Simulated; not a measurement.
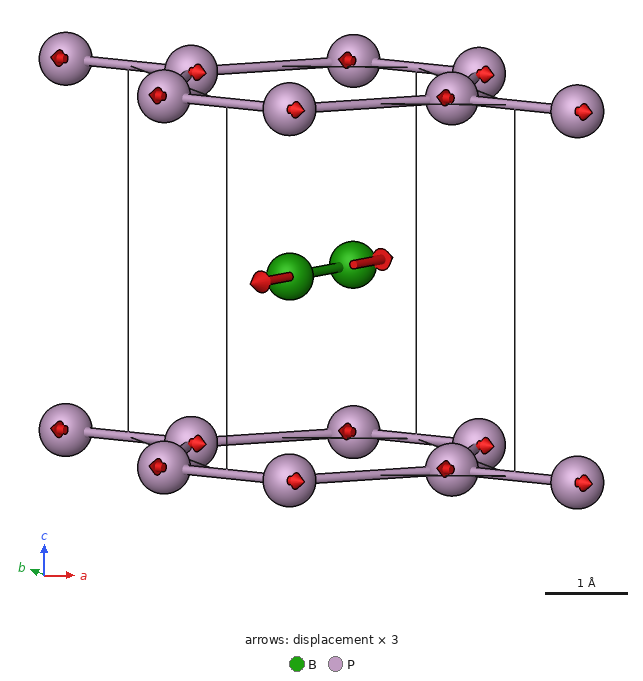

A relaxation of crystalline BP (built on the random type) (coarse preliminary run). The starting structure is drawn; red arrows show the displacements (the part carried along by the change of the cell is left out), 3 times their true length.

The picture is a ball-and-stick view of the cell of the calculation, seen slightly off an axis.

Case: random cell with space group Cmmm (No. 65).

These are results of DFT PBE, scalar-relativistic, plane waves, PAW, not measurements. (plane-wave cutoff 420 eV; k-point mesh 6 × 6 × 4; occupations gaussian; smearing width 0.1 eV; no spin polarisation; cell and atoms relaxed; force threshold 0.04 eV/Å; at most 70 steps)

Question: What happened in the run?

Answer: After 22 accepted moves (26 points after the start) the energy has fallen by 1633 meV per atom. The largest force component goes from 15 to 0.0029 eV/Å. The pressure goes from 22.51 to 0.00 GPa. The line search rejected the trial step at point 19 of the run, counted from 0. The SCF was repeated 3 times at an unchanged geometry on a basis and grid sized afresh for the cell, which shifted the energy by 37.1 meV per atom at most. The largest moves relative to the cell, 0.28 Å, are those of B atoms. Largest moves by element: B 0.28 Å, P 0.08 Å. The volume changes by +4.1 %, with a = b 3.522 → 5.068 Å (+43.9 %), c 4.581 → 3.565 Å (−22.2 %), γ 113.0° → 143.5°. Among the contacts that change: P–P 1.908 → 3.287 Å, B–B 2.591 → 1.563 Å, B–B 1.296 → 1.611 Å. New near contacts form: B–B (2.59 → 1.56 Å). Near contacts open: P–P (1.91 → 3.29 Å). Among the angles between lasting bonds that change: P–P–P 124.2° → 92.2°. The space group stays Cmmm (No. 65). The run took 55 s on 1 thread of Arm Neoverse V1 (shared host), peak memory 0.33 GiB.
